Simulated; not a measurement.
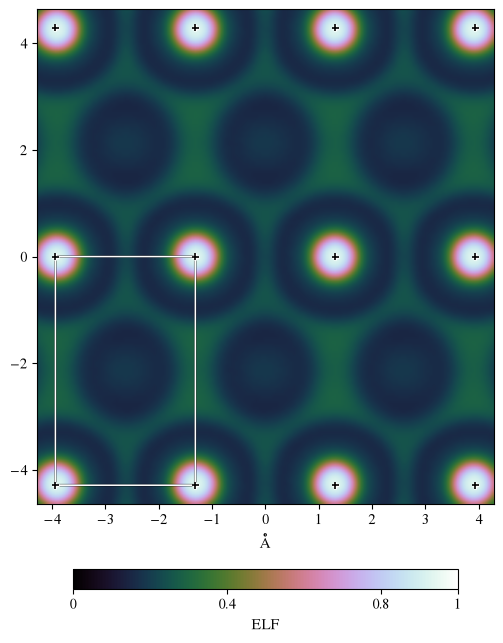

The electron localisation function on a plane through atoms (crosses mark nuclei in the plane).

Method: DFT, revPBE, plane waves (420 eV) with PAW, scalar-relativistic.

Candidates:
A. Cu, a = 2.62 Å, b = 2.62 Å, c = 4.29 Å, α = 90.00°, β = 90.00°, γ = 119.99°. Space group P6₃/mmc; set up as Cu, beta-Sn type; a generated structure, not necessarily the stable one; changed on purpose from its base cell (volume × 1.04); computed pressure about −5 GPa in this cell; computed without spin polarisation.
B. La, a = 4.29 Å, b = 4.29 Å, c = 4.29 Å, α = 90.00°, β = 90.00°, γ = 90.00°. Space group Im-3m; set up as La, bcc; a generated structure, not necessarily the stable one; a base cell at its own volume; computed without spin polarisation.

### Which system is this?

Candidate A: Cu on the (100) plane of the conventional cell, which holds Cu. Cu–Cu (2.62 Å): the ELF is about 0.20 at the midpoint; no shared electron pair shows on this line.

Cost: of two timed runs behind this (revPBE equation of state), the shorter needed 1.1 s of wall time and the longer 13 s, on 2 threads (processor not recorded). The program was a development build.
